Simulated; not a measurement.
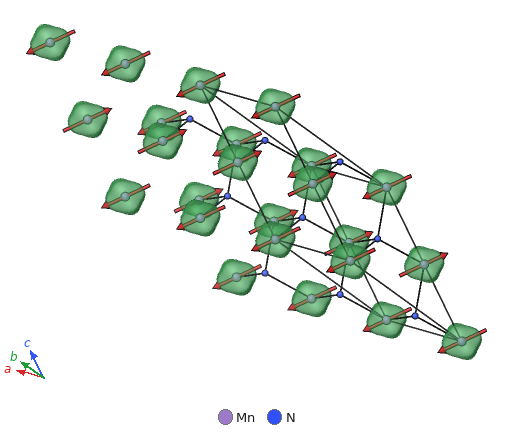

MnN. Isosurface of the size of the magnetisation density at 0.4 e/Å³ (green), with the spin moments of the magnetic sites as arrows; seen at an oblique angle.

Space group I-4m2; started from the zincblende prototype, which need not be the ambient phase.

These are results of DFT PBE, spin-orbit coupling, plane waves, PAW, not measurements.

Core electrons are frozen (PAW), and the valence fields are smoothed inside the atomic spheres.

```yaml
crystal:
  lattice:
    - [0.00000, 2.14468, 2.14468]
    - [4.31287, 2.14468, 2.14468]
    - [4.31287, 4.28935, 0.00000]
  atoms:
    - { symbol: Mn, position: [0.00000, 0.00000, 0.00000] }
    - { symbol: N, position: [0.25000, 0.25000, 0.00000] }
    - { symbol: Mn, position: [0.00000, 0.00000, 0.50000] }
    - { symbol: N, position: [0.25000, 0.25000, 0.50000] }
```

Describe the magnetic structure.

Spin moments: Mn 1.5 μB. They are collinear, and cancel (antiferromagnetic), along [1 1 −1] of the cell.

Time and hardware: the PBE single point with spin-orbit coupling behind this (4 atoms in its input) took 98 s of wall time on 2 threads of Arm Neoverse V2, with a peak memory of 0.82 GiB. The host was shared, and the program was a development build.
